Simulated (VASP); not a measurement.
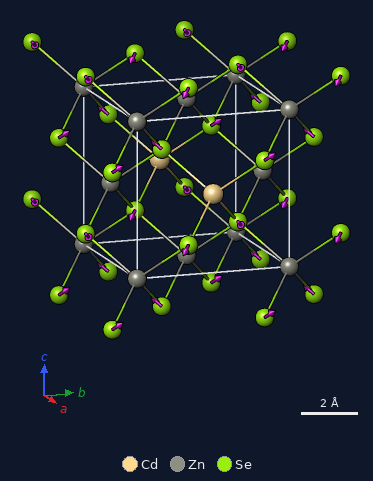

A relaxation of crystalline Zn3CdSe4 (a generated structure, set up in P-43m). The starting structure is drawn; purple arrows show the displacements (the part carried along by the change of the cell is left out), 5 times their true length.

A ball-and-stick model of the cell of the calculation, seen slightly off an axis.

The run lets cell and atoms move.

Theory: VASP 6.6.1, Kohn-Sham DFT of a periodic cell, PBEsol, VASP PAW PBE potentials, recommended.

Input file:
```
PREC     = Accurate       # precision mode
ENCUT    = 600            # plane-wave cutoff, eV
EDIFF    = 1E-6           # SCF threshold, eV
ISMEAR   = 0              # smearing method
SIGMA    = 0.03           # smearing width, eV
LREAL    = False          # projectors in reciprocal space
LASPH    = True           # aspherical terms in the spheres
NELM     = 80             # most SCF steps
ALGO     = Normal         # electronic algorithm
ISIF     = 3              # what is computed and relaxed
LWAVE    = False          # write WAVECAR
LCHARG   = False          # write CHGCAR
GGA      = PS             # functional
IBRION   = 2              # ionic algorithm
NSW      = 90             # ionic steps
EDIFFG   = -0.01          # ionic threshold
KPAR     = 2
```

Launched with:
```bash
cat potpaw_PBE.64/Cd/POTCAR potpaw_PBE.64/Zn/POTCAR potpaw_PBE.64/Se/POTCAR > POTCAR
mpirun -np 2 vasp_std > vasp.out
```

### Atoms of which element are displaced furthest, and by how much?

Selenium: up to 0.11 Å, against 0.00 Å for zinc.

### Describe the change and its energy.

After 5 geometry steps the energy has fallen by 37.0 meV per atom. Largest force component: 0.76 eV/Å at the start, 0.00023 eV/Å at the end. Pressure: −0.27 GPa at the start and −0.01 GPa at the end. The largest moves relative to the cell, 0.11 Å, are those of Se atoms. Zn and Cd stay in place. Cell: a = b = c 5.786 → 5.753 Å (−0.6 %). Volume −1.7 %. Among the contacts that change: Cd–Se 2.505 → 2.605 Å, Se–Zn 2.505 → 2.456 Å. Bond angles that change, for instance: Se–Zn–Se 109.5° → 104.5°, Se–Zn–Se 109.5° → 112.0°, Cd–Se–Zn 109.5° → 107.0°. The space group stays P-43m (No. 215).

The PBEsol cell relaxation behind this (8 atoms in its input) took 10 min on 2 MPI ranks of Intel Xeon Platinum 8375C (Ice Lake). The host was shared, so the time is rough.
